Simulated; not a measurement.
**Geometry relaxation, with input and output: ScAlN2 (part 1 of 2)**

ScAlN2 (Pmc2₁, 8 atoms in the cell), computed with DFT PBEsol, scalar-relativistic, plane waves, PAW, no spin polarisation.

The structure was built on a prototype by a generator; it need not be a known phase. Figures and captions count atoms from 1; the log counts them from 0 in places.

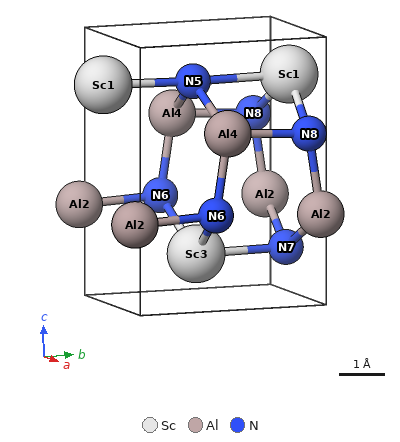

Figure 1. The structure as given in the input (ball-and-stick view of the cell of the calculation, seen slightly off an axis; atoms are numbered from 1 in the order of the input).

### Results in brief

```tsv
quantity	value
outcome	converged
space group (tolerance 0.01 Å)	Pmc2₁ (26)
electrons treated	48
free energy	−6798.2939 eV
Fermi energy	10.386 eV
gap on the k-point mesh	1.54 eV
pressure	−0.01 GPa
final volume	93.00 Å³
largest force (length of the vector) at the end	under 0.001 eV/Å
final cell	a = 3.406 Å, b = 4.464 Å, c = 6.116 Å, α = 90.00°, β = 90.00°, γ = 90.00°
hardware	2 threads of Arm Neoverse V2, 24 GiB of memory available, shared host
wall time	79 s (CPU time 2.6 min)
peak memory	0.48 GiB
```

### Input file
```yaml
crystal:
  lattice:
    - [1.6993583379, 2.9433749844, 0.0]
    - [0.0, 0.0, 4.5019966291]
    - [5.2799595382, -3.0483860577, 0.0]
  atoms:
    - { symbol: Sc, position: [0.5, -0.0501113284, 0.8253924838] }
    - { symbol: Al, position: [0.0, -0.0292233603, 0.3397597684] }
    - { symbol: Sc, position: [0.5, 0.4498886716, 0.1746075162] }
    - { symbol: Al, position: [1.0, 0.4707766397, 0.6602402316] }
    - { symbol: "N", position: [0.5, 0.4325063997, 0.8193748435] }
    - { symbol: "N", position: [0.0, 0.406828289, 0.3569035955] }
    - { symbol: "N", position: [0.5, 0.9325063997, 0.1806251565] }
    - { symbol: "N", position: [1.0, 0.906828289, 0.6430964045] }
basis:
  ecutwfc: 420
kpoints:
  mp_grid: { grid: [8, 6, 6] }
hamiltonian:
  xc: pbesol
scf:
  occupations: { method: gaussian, width: 0.02 }
output:
  forces: true
  stress: true
  eigenvalues: true
relax:
  adjacent_minimum: "off"
  f_tol: 0.005
  max_steps: 80
  cell: { stress_tol: 0.05 }
```

Run as:
```bash
dft run input.yaml --threads 2 --pin off --max-ram 5120MiB --backend cpu --events-out ev --progress --plain --runs-dir out
```

### What the program printed
```
Engine: dft, aarch64-unknown-linux-gnu
Pseudopotentials: kind: paw
Pseudopotential: Sc, paw, valence charge 11, recommended cutoff 420 eV (normal), Sc.paw
Pseudopotential: Al, paw, valence charge 3, recommended cutoff 420 eV (normal), Al.paw
Pseudopotential: N, paw, valence charge 5, recommended cutoff 420 eV (normal), N.paw
Functional definition: PBEsol
  exchange = pbesol_x
  correlation = pbesol_c
Crystal: 8 atoms, lattice volume = 93.287 Å³
Basis set: ecut = 420 eV, 1829 PW (Γ), exchange–correlation on 48×64×90 points (8 copies of the dense FFT grid, shifted against one another)
Bands: 32, of which v1, the nominal top of the filled ones, is band 24 counted from 1 (23 counted from 0)
Symmetry: 4 space group operations
Space group: Pmc21 (ITA 26), of the structure as read, at distance tolerance 4.5e-5 Å
k-points: 80 of 288 (time reversal used)
Non-local potential: Sc, projectors of the file, l = 0: 3, l = 1: 2, l = 2: 3, l = 3: 1
Non-local potential: Al, projectors of the file, l = 0: 2, l = 1: 2, l = 2: 1
Non-local potential: N, projectors of the file, l = 0: 2, l = 1: 2, l = 2: 1
PAW form: soft (Blöchl's): semilocal exchange-correlation on the pseudo side does not see the compensation charge
PAW frozen core: Sc, regenerated for the run's functional, and the local potential with it (the file was generated under x = pbe(κ = 0.804, μ = 0.2195149727645171), c = pbe(β = 0.06672455060314922))
PAW frozen core: Al, regenerated for the run's functional, and the local potential with it (the file was generated under x = pbe(κ = 0.804, μ = 0.2195149727645171), c = pbe(β = 0.06672455060314922))
PAW frozen core: N, regenerated for the run's functional, and the local potential with it (the file was generated under x = pbe(κ = 0.804, μ = 0.2195149727645171), c = pbe(β = 0.06672455060314922))
PAW one-centre angular grid: Sc, 590 points (default); XC on 64 Gauss nodes
PAW one-centre angular grid: Al, 110 points (default); XC on 64 Gauss nodes
PAW one-centre angular grid: N, 110 points (default); XC on 64 Gauss nodes
Initial density: superposition of atomic densities (neutral atoms: chi_scale 0, normalization atom), corrected by the library's trained network
Initial wavefunctions: pseudopotential atomic-orbital guess
Functional: x = pbesol(κ = 0.804, μ = 0.12345679012345678), c = pbesol(β = 0.046)
SCF iter   1: F=—  HF=-6798.323335 eV  |F-HF|=—  |Δ(HF+E_count)|=         —  Δρ=1.08e-2  dr2=1.29e-1  ethr=1.77e-3  ⟨swp⟩=6.5  Hψ=11783  notcnv=0
preconditioner: auto → Resta (q_TF=auto, 2.442 Å⁻¹)  ε∞=6.1  [insulator: Δε(μ)=1.512 eV  Ē_g=9.637 eV  σ=0.020 eV  W_gap=1.00  n_scr=20 (ndim 8)  ℏωp=21.7 eV  f_vac=0.000  D(μ)=0.00/eV (n_scr^D=0)  ε∞_Penn≈6.1]
SCF iter   2: F=—  HF=-6798.294348 eV  |F-HF|=—  |Δ(HF+E_count)|=   2.90e-2  Δρ=2.77e-3  dr2=5.49e-3  ethr=2.68e-4  ⟨swp⟩=2.0  Hψ=4535  notcnv=0  defer=217
SCF iter   3: F=—  HF=-6798.293156 eV  |F-HF|=—  |Δ(HF+E_count)|=   1.19e-3  Δρ=1.20e-3  dr2=1.42e-3  ethr=1.14e-5  ⟨swp⟩=2.9  Hψ=4628  notcnv=0  defer=219
SCF iter   4: F=—  HF=-6798.293001 eV  |F-HF|=—  |Δ(HF+E_count)|=   1.54e-4  Δρ=5.91e-4  dr2=3.64e-4  ethr=2.96e-6  ⟨swp⟩=1.0  Hψ=2341  notcnv=0  defer=219
SCF iter   5: F=—  HF=-6798.292935 eV  |F-HF|=—  |Δ(HF+E_count)|=   6.61e-5  Δρ=1.36e-4  dr2=2.64e-5  ethr=7.58e-7  ⟨swp⟩=2.9  Hψ=4499  notcnv=0  defer=219
SCF iter   6: F=—  HF=-6798.293031 eV  |F-HF|=—  |Δ(HF+E_count)|=   9.62e-5  Δρ=4.41e-5  dr2=2.33e-6  ethr=5.50e-8  ⟨swp⟩=3.0  Hψ=4257  notcnv=0  defer=219
SCF iter   7: F=-6798.293031 eV  HF=-6798.293031 eV  |F-HF|=2.52e-8  |Δ(HF+E_count)|=   8.74e-8  Δρ=8.64e-6  dr2=5.85e-8  ethr=2.08e-10  ⟨swp⟩=7.9  Hψ=10895  notcnv=0
SCF 1 converged in 7 iterations: F = -6798.293031 eV  dr2 = 5.85e-8
  greatest PAW one-centre occupation: 0.998 electrons in one spin orbital (limit 2), on the Sc atom at site 2 (counted from 0), in its partial waves of l = 0
relax step   1: F+E_penalty+E_count = -6798.29303107 eV  Δ(F+E_penalty+E_count) = +0.000e0 eV  max|allowed force component| = 1.004e-2 eV/Å  Δτ_max = 0.0000 Å  P = +0.015 GPa  Ω = 93.287 Å³  (7 SCF iters, dr2 threshold 1.00e-7 eV, accepted)
Crystal: 8 atoms, lattice volume = 93.278 Å³
Initial density: handed on by an earlier stage of this run
Initial wavefunctions: those handed on with the density
iter 1 solved again at ethr=4.54e-8 eV; its pass at ethr=3.10e-3 eV (dr2=2.18e-5 eV) is discarded
SCF iter   1: F=—  HF=-6798.293014 eV  |F-HF|=—  |Δ(HF+E_count)|=         —  Δρ=1.65e-4  dr2=2.10e-5  ethr=4.54e-8  ⟨swp⟩=2.2  Hψ=12346  notcnv=0
preconditioner: auto → Resta (q_TF=auto, 2.442 Å⁻¹)  ε∞=6.0  [insulator: Δε(μ)=1.642 eV  Ē_g=9.725 eV  σ=0.020 eV  W_gap=1.00  n_scr=20 (ndim 8)  ℏωp=21.7 eV  f_vac=0.000  D(μ)=0.00/eV (n_scr^D=0)  ε∞_Penn≈6.0]
SCF iter   2: F=—  HF=-6798.293109 eV  |F-HF|=—  |Δ(HF+E_count)|=   9.50e-5  Δρ=8.98e-5  dr2=5.47e-6  ethr=4.38e-8  ⟨swp⟩=2.4  Hψ=3626  notcnv=0
SCF iter   3: F=—  HF=-6798.293108 eV  |F-HF|=—  |Δ(HF+E_count)|=   8.71e-7  Δρ=3.34e-5  dr2=1.22e-6  ethr=1.14e-8  ⟨swp⟩=2.1  Hψ=3538  notcnv=0
SCF iter   4: F=—  HF=-6798.293107 eV  |F-HF|=—  |Δ(HF+E_count)|=   2.32e-7  Δρ=6.65e-6  dr2=3.28e-8  ethr=2.54e-9  ⟨swp⟩=2.0  Hψ=3456  notcnv=0
SCF iter   5: F=-6798.293108 eV  HF=-6798.293108 eV  |F-HF|=8.11e-10  |Δ(HF+E_count)|=   2.69e-9  Δρ=1.94e-6  dr2=1.95e-9  ethr=6.61e-11  ⟨swp⟩=3.6  Hψ=6924  notcnv=0
SCF 2 converged in 5 iterations: F = -6798.293108 eV  dr2 = 1.95e-9
relax step   2: F+E_penalty+E_count = -6798.29310750 eV  Δ(F+E_penalty+E_count) = -7.643e-5 eV  max|allowed force component| = 7.304e-3 eV/Å  Δτ_max = 0.0013 Å  P = +0.019 GPa  Ω = 93.278 Å³  energy of the carried Pulay correction = +2.365e-5 eV  (5 SCF iters, dr2 threshold 3.17e-8 eV, accepted)
Crystal: 8 atoms, lattice volume = 93.280 Å³
Basis set: ecut = 420 eV, 1821 PW (Γ), exchange–correlation on 48×64×90 points (8 copies of the dense FFT grid, shifted against one another)
iter 1 solved again at ethr=2.94e-8 eV; its pass at ethr=3.10e-3 eV (dr2=1.41e-5 eV) is discarded
SCF iter   1: F=—  HF=-6798.293055 eV  |F-HF|=—  |Δ(HF+E_count)|=         —  Δρ=1.37e-4  dr2=1.72e-5  ethr=2.94e-8  ⟨swp⟩=2.0  Hψ=13105  notcnv=0
preconditioner: auto → Resta (q_TF=auto, 2.442 Å⁻¹)  ε∞=6.0  [insulator: Δε(μ)=1.637 eV  Ē_g=9.724 eV  σ=0.020 eV  W_gap=1.00  n_scr=20 (ndim 8)  ℏωp=21.7 eV  f_vac=0.000  D(μ)=0.00/eV (n_scr^D=0)  ε∞_Penn≈6.0]
SCF iter   2: F=—  HF=-6798.293149 eV  |F-HF|=—  |Δ(HF+E_count)|=   9.35e-5  Δρ=6.24e-5  dr2=2.62e-6  ethr=2.94e-8  ⟨swp⟩=2.0  Hψ=3813  notcnv=0
SCF iter   3: F=—  HF=-6798.293148 eV  |F-HF|=—  |Δ(HF+E_count)|=   6.38e-7  Δρ=2.99e-5  dr2=7.48e-7  ethr=5.45e-9  ⟨swp⟩=2.1  Hψ=3815  notcnv=0
SCF iter   4: F=-6798.293148 eV  HF=-6798.293148 eV  |F-HF|=1.62e-9  |Δ(HF+E_count)|=   2.13e-7  Δρ=4.15e-6  dr2=1.19e-8  ethr=3.55e-11  ⟨swp⟩=3.0  Hψ=10105  notcnv=0
SCF 3 converged in 4 iterations: F = -6798.293148 eV  dr2 = 1.19e-8
relax step   3: F+E_penalty+E_count = -6798.29314781 eV  Δ(F+E_penalty+E_count) = -4.031e-5 eV  max|allowed force component| = 1.214e-2 eV/Å  Δτ_max = 0.0005 Å  P = -0.012 GPa  Ω = 93.280 Å³  energy of the carried Pulay correction = +1.915e-5 eV  (4 SCF iters, dr2 threshold 1.70e-8 eV, accepted)
Crystal: 8 atoms, lattice volume = 93.221 Å³
iter 1 solved again at ethr=2.50e-7 eV; its pass at ethr=3.10e-3 eV (dr2=1.20e-4 eV) is discarded
SCF iter   1: F=—  HF=-6798.293326 eV  |F-HF|=—  |Δ(HF+E_count)|=         —  Δρ=3.23e-4  dr2=1.32e-4  ethr=2.50e-7  ⟨swp⟩=2.4  Hψ=13105  notcnv=0
preconditioner: auto → Resta (q_TF=auto, 2.443 Å⁻¹)  ε∞=6.0  [insulator: Δε(μ)=1.625 eV  Ē_g=9.727 eV  σ=0.020 eV  W_gap=1.00  n_scr=20 (ndim 8)  ℏωp=21.8 eV  f_vac=0.000  D(μ)=0.00/eV (n_scr^D=0)  ε∞_Penn≈6.0]
SCF iter   2: F=—  HF=-6798.293302 eV  |F-HF|=—  |Δ(HF+E_count)|=   2.44e-5  Δρ=1.58e-4  dr2=2.08e-5  ethr=2.50e-7  ⟨swp⟩=2.0  Hψ=3334  notcnv=0
SCF iter   3: F=—  HF=-6798.293391 eV  |F-HF|=—  |Δ(HF+E_count)|=   8.93e-5  Δρ=7.36e-5  dr2=5.68e-6  ethr=4.33e-8  ⟨swp⟩=2.0  Hψ=3619  notcnv=0
SCF iter   4: F=—  HF=-6798.293389 eV  |F-HF|=—  |Δ(HF+E_count)|=   2.16e-6  Δρ=1.31e-5  dr2=1.45e-7  ethr=1.18e-8  ⟨swp⟩=2.1  Hψ=3404  notcnv=0
SCF iter   5: F=-6798.293389 eV  HF=-6798.293389 eV  |F-HF|=5.82e-10  |Δ(HF+E_count)|=   1.58e-9  Δρ=2.68e-6  dr2=7.37e-9  ethr=1.92e-11  ⟨swp⟩=2.4  Hψ=8746  notcnv=0
SCF 4 converged in 5 iterations: F = -6798.293389 eV  dr2 = 7.37e-9
relax step   4: F+E_penalty+E_count = -6798.29338874 eV  Δ(F+E_penalty+E_count) = -2.409e-4 eV  max|allowed force component| = 1.939e-2 eV/Å  Δτ_max = 0.0020 Å  P = +0.030 GPa  Ω = 93.221 Å³  energy of the carried Pulay correction = +1.740e-4 eV  (5 SCF iters, dr2 threshold 9.21e-9 eV, accepted)
Crystal: 8 atoms, lattice volume = 93.182 Å³
iter 1 solved again at ethr=6.77e-7 eV; its pass at ethr=3.10e-3 eV (dr2=3.25e-4 eV) is discarded
SCF iter   1: F=—  HF=-6798.293650 eV  |F-HF|=—  |Δ(HF+E_count)|=         —  Δρ=6.59e-4  dr2=3.65e-4  ethr=6.77e-7  ⟨swp⟩=2.6  Hψ=13251  notcnv=0
preconditioner: auto → Resta (q_TF=auto, 2.443 Å⁻¹)  ε∞=6.0  [insulator: Δε(μ)=1.595 eV  Ē_g=9.729 eV  σ=0.020 eV  W_gap=1.00  n_scr=20 (ndim 8)  ℏωp=21.8 eV  f_vac=0.000  D(μ)=0.00/eV (n_scr^D=0)  ε∞_Penn≈6.0]
SCF iter   2: F=—  HF=-6798.293570 eV  |F-HF|=—  |Δ(HF+E_count)|=   7.98e-5  Δρ=3.48e-4  dr2=8.79e-5  ethr=6.77e-7  ⟨swp⟩=2.2  Hψ=3398  notcnv=0
SCF iter   3: F=—  HF=-6798.293638 eV  |F-HF|=—  |Δ(HF+E_count)|=   6.77e-5  Δρ=1.53e-4  dr2=2.36e-5  ethr=1.83e-7  ⟨swp⟩=2.1  Hψ=3645  notcnv=0
SCF iter   4: F=—  HF=-6798.293635 eV  |F-HF|=—  |Δ(HF+E_count)|=   2.16e-6  Δρ=2.76e-5  dr2=4.08e-7  ethr=4.91e-8  ⟨swp⟩=2.1  Hψ=3584  notcnv=0
SCF iter   5: F=-6798.293635 eV  HF=-6798.293635 eV  |F-HF|=2.01e-9  |Δ(HF+E_count)|=   5.21e-8  Δρ=4.73e-6  dr2=1.52e-8  ethr=6.28e-11  ⟨swp⟩=2.4  Hψ=8914  notcnv=0
SCF 5 converged in 5 iterations: F = -6798.293635 eV  dr2 = 1.52e-8
relax step   5: F+E_penalty+E_count = -6798.29363543 eV  Δ(F+E_penalty+E_count) = -2.467e-4 eV  max|allowed force component| = 2.330e-2 eV/Å  Δτ_max = 0.0049 Å  P = -0.044 GPa  Ω = 93.182 Å³  energy of the carried Pulay correction = +2.780e-4 eV  (5 SCF iters, dr2 threshold 3.01e-8 eV, accepted)
Crystal: 8 atoms, lattice volume = 92.966 Å³
Basis set: ecut = 420 eV, 1817 PW (Γ), exchange–correlation on 48×64×90 points (8 copies of the dense FFT grid, shifted against one another)
iter 1 solved again at ethr=4.28e-6 eV; its pass at ethr=3.10e-3 eV (dr2=2.06e-3 eV) is discarded
SCF iter   1: F=—  HF=-6798.294958 eV  |F-HF|=—  |Δ(HF+E_count)|=         —  Δρ=1.49e-3  dr2=2.17e-3  ethr=4.28e-6  ⟨swp⟩=2.4  Hψ=13856  notcnv=0
preconditioner: auto → Resta (q_TF=auto, 2.444 Å⁻¹)  ε∞=6.0  [insulator: Δε(μ)=1.534 eV  Ē_g=9.742 eV  σ=0.020 eV  W_gap=1.00  n_scr=20 (ndim 8)  ℏωp=21.8 eV  f_vac=0.000  D(μ)=0.00/eV (n_scr^D=0)  ε∞_Penn≈6.0]
SCF iter   2: F=—  HF=-6798.294479 eV  |F-HF|=—  |Δ(HF+E_count)|=   4.79e-4  Δρ=7.69e-4  dr2=4.91e-4  ethr=4.28e-6  ⟨swp⟩=2.2  Hψ=3329  notcnv=0
SCF iter   3: F=—  HF=-6798.294356 eV  |F-HF|=—  |Δ(HF+E_count)|=   1.23e-4  Δρ=3.52e-4  dr2=1.21e-4  ethr=1.02e-6  ⟨swp⟩=2.0  Hψ=3634  notcnv=0
SCF iter   4: F=—  HF=-6798.294386 eV  |F-HF|=—  |Δ(HF+E_count)|=   2.97e-5  Δρ=6.48e-5  dr2=2.61e-6  ethr=2.51e-7  ⟨swp⟩=2.0  Hψ=3591  notcnv=0
SCF iter   5: F=—  HF=-6798.294386 eV  |F-HF|=—  |Δ(HF+E_count)|=   1.99e-7  Δρ=1.64e-5  dr2=2.12e-7  ethr=5.44e-9  ⟨swp⟩=2.1  Hψ=3849  notcnv=0
SCF iter   6: F=-6798.294386 eV  HF=-6798.294386 eV  |F-HF|=4.14e-8  |Δ(HF+E_count)|=   7.06e-9  Δρ=8.08e-6  dr2=6.80e-8  ethr=2.66e-10  ⟨swp⟩=4.7  Hψ=8381  notcnv=0
SCF 6 converged in 6 iterations: F = -6798.294386 eV  dr2 = 6.80e-8
relax step   6: F+E_penalty+E_count = -6798.29438615 eV  Δ(F+E_penalty+E_count) = -7.507e-4 eV  max|allowed force component| = 1.791e-2 eV/Å  Δτ_max = 0.0126 Å  P = +0.052 GPa  Ω = 92.966 Å³  energy of the carried Pulay correction = +8.521e-4 eV  (6 SCF iters, dr2 threshold 1.28e-7 eV, accepted)
Crystal: 8 atoms, lattice volume = 93.003 Å³
iter 1 solved again at ethr=8.00e-8 eV; its pass at ethr=3.10e-3 eV (dr2=3.84e-5 eV) is discarded
SCF iter   1: F=—  HF=-6798.294340 eV  |F-HF|=—  |Δ(HF+E_count)|=         —  Δρ=1.88e-4  dr2=4.09e-5  ethr=8.00e-8  ⟨swp⟩=2.0  Hψ=13100  notcnv=0
preconditioner: auto → Resta (q_TF=auto, 2.444 Å⁻¹)  ε∞=6.0  [insulator: Δε(μ)=1.538 eV  Ē_g=9.747 eV  σ=0.020 eV  W_gap=1.00  n_scr=20 (ndim 8)  ℏωp=21.8 eV  f_vac=0.000  D(μ)=0.00/eV (n_scr^D=0)  ε∞_Penn≈6.0]
SCF iter   2: F=—  HF=-6798.294400 eV  |F-HF|=—  |Δ(HF+E_count)|=   6.03e-5  Δρ=8.89e-5  dr2=8.74e-6  ethr=8.00e-8  ⟨swp⟩=2.0  Hψ=3459  notcnv=0
SCF iter   3: F=—  HF=-6798.294399 eV  |F-HF|=—  |Δ(HF+E_count)|=   1.18e-6  Δρ=4.30e-5  dr2=1.99e-6  ethr=1.82e-8  ⟨swp⟩=2.1  Hψ=3435  notcnv=0
SCF iter   4: F=—  HF=-6798.294398 eV  |F-HF|=—  |Δ(HF+E_count)|=   2.69e-7  Δρ=9.20e-6  dr2=1.01e-7  ethr=4.15e-9  ⟨swp⟩=2.0  Hψ=3627  notcnv=0
SCF iter   5: F=-6798.294398 eV  HF=-6798.294398 eV  |F-HF|=8.89e-10  |Δ(HF+E_count)|=   2.26e-9  Δρ=1.91e-6  dr2=3.25e-9  ethr=1.85e-10  ⟨swp⟩=4.0  Hψ=7194  notcnv=0
SCF 7 converged in 5 iterations: F = -6798.294398 eV  dr2 = 3.25e-9
relax step   7: F+E_penalty+E_count = -6798.29439840 eV  Δ(F+E_penalty+E_count) = -1.225e-5 eV  max|allowed force component| = 7.790e-3 eV/Å  Δτ_max = 0.0018 Å  P = -0.011 GPa  Ω = 93.003 Å³  energy of the carried Pulay correction = +7.531e-4 eV  (5 SCF iters, dr2 threshold 8.86e-8 eV, accepted)
Crystal: 8 atoms, lattice volume = 92.999 Å³
iter 1 solved again at ethr=7.56e-9 eV; its pass at ethr=3.10e-3 eV (dr2=3.63e-6 eV) is discarded
SCF iter   1: F=—  HF=-6798.294351 eV  |F-HF|=—  |Δ(HF+E_count)|=         —  Δρ=5.68e-5  dr2=3.63e-6  ethr=7.56e-9  ⟨swp⟩=2.6  Hψ=12340  notcnv=0
preconditioner: auto → Resta (q_TF=auto, 2.444 Å⁻¹)  ε∞=6.0  [insulator: Δε(μ)=1.540 eV  Ē_g=9.748 eV  σ=0.020 eV  W_gap=1.00  n_scr=20 (ndim 8)  ℏωp=21.8 eV  f_vac=0.000  D(μ)=0.00/eV (n_scr^D=0)  ε∞_Penn≈6.0]
SCF iter   2: F=—  HF=-6798.294416 eV  |F-HF|=—  |Δ(HF+E_count)|=   6.56e-5  Δρ=2.59e-5  dr2=5.54e-7  ethr=7.55e-9  ⟨swp⟩=2.0  Hψ=3918  notcnv=0
SCF iter   3: F=—  HF=-6798.294416 eV  |F-HF|=—  |Δ(HF+E_count)|=   1.33e-7  Δρ=1.03e-5  dr2=9.99e-8  ethr=1.15e-9  ⟨swp⟩=2.1  Hψ=3506  notcnv=0
SCF iter   4: F=—  HF=-6798.294416 eV  |F-HF|=—  |Δ(HF+E_count)|=   1.92e-8  Δρ=2.39e-6  dr2=4.39e-9  ethr=2.08e-10  ⟨swp⟩=2.0  Hψ=3433  notcnv=0
SCF iter   5: F=-6798.294416 eV  HF=-6798.294416 eV  |F-HF|=1.26e-10  |Δ(HF+E_count)|=  6.55e-11  Δρ=6.72e-7  dr2=3.22e-10  ethr=7.90e-12  ⟨swp⟩=4.0  Hψ=7163  notcnv=0
SCF 8 converged in 5 iterations: F = -6798.294416 eV  dr2 = 3.22e-10
```
